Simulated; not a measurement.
TiO

```yaml
crystal:
  lattice:
    - [4.57404, 0.00000, 0.00000]
    - [0.00000, 4.57404, 0.00000]
    - [0.00000, 0.00000, 4.57404]
  atoms:
    - { symbol: Ti, position: [0.00000, 0.00000, 0.00000] }
    - { symbol: Ti, position: [0.50000, 0.50000, 0.00000] }
    - { symbol: Ti, position: [0.50000, 0.00000, 0.50000] }
    - { symbol: Ti, position: [0.00000, 0.50000, 0.50000] }
    - { symbol: O, position: [0.50000, 0.00000, 0.00000] }
    - { symbol: O, position: [0.00000, 0.50000, 0.00000] }
    - { symbol: O, position: [0.00000, 0.00000, 0.50000] }
    - { symbol: O, position: [0.50000, 0.50000, 0.50000] }
```

Space group Fm-3m; built by placing these elements on a known structure type; computed pressure about −28 GPa in this cell; the program warned that a starting moment wasn't kept; spin-polarised, but the moments vanished.

The calculation used DFT, PAW plane waves, PBE.

What will maps of the electron localisation function show?

Ti–O (2.29 Å): the ELF peaks at about 0.85 in the valence shell of O, 0.6 Å from its nucleus, and is about 0.10 at the midpoint: no shared electron pair shows on this line.

How much charge does the calculation move between the atoms?

Electrons move from Ti towards O. Bader charges: Ti +1.52 and O −1.52 e.

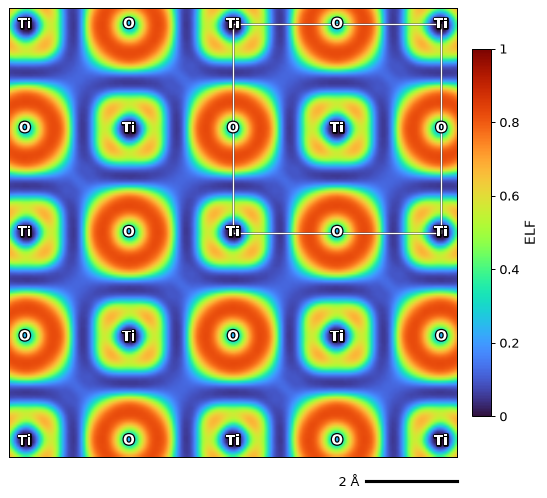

Computed electron localisation function on the (001) plane of the conventional cell. 

The run behind this (2 atoms in its input) took 8.4 s of wall time on one thread (processor not recorded). The program was a development build.
